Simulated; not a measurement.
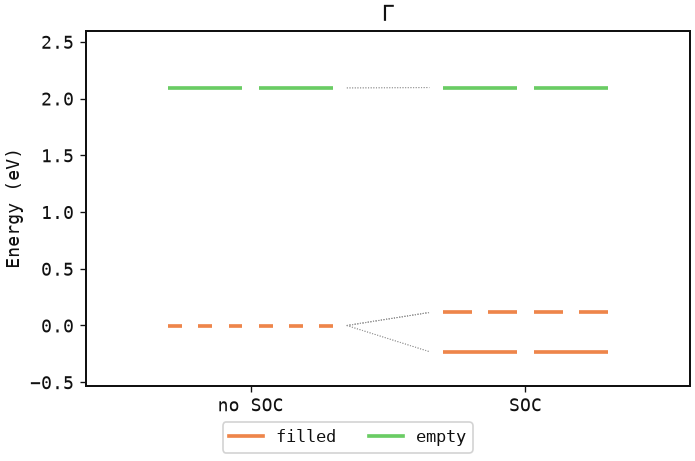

Levels at Γ, each bar one state with spin counted. Zero is the valence top without spin-orbit coupling, and the two sets are aligned on the mean of the six top valence states at Γ.

System: antifluorite-type Na₂Se, space group Fm-3m (No. 225), 3 atoms in the primitive cell, relaxed with r2SCAN; cubic a = 6.782 Å. Run without spin-orbit coupling: PBE, built-in PAW set, 6×6×6 k mesh, 420 eV cutoff, Fermi-Dirac smearing of 0.02 eV. Run with it: PBE, built-in PAW set, 6×6×6 k mesh, 420 eV cutoff, fixed occupations. Neither carries moments.

### How does spin-orbit coupling split the valence top at Γ?

The threefold valence top at Γ (six states with spin) splits into a fourfold level on top and a twofold one 0.35 eV below it, the split-off level.

### What happens to the direct gaps?

The vertical gap goes from 2.09 to 1.98 eV at Γ. A third of the splitting is 0.12 eV, which accounts for the change at Γ: the fourfold level rises by about that much.

### And the smallest gap over all k points computed?

It narrows from 2.09 eV (valence top at Γ, conduction bottom at Γ) to 1.98 eV.

LDA, GGA and most meta-GGA functionals understate gaps. The cell was built by a generator and needn't be a form met in nature.

Cost: of two timed runs behind this (inputs of 3 atoms), the shorter needed 2.1 s of wall time and the longer 7.5 s, on 2 threads (processor not recorded). Of these: PBE band structure, 2.1 s. The program was a development build.
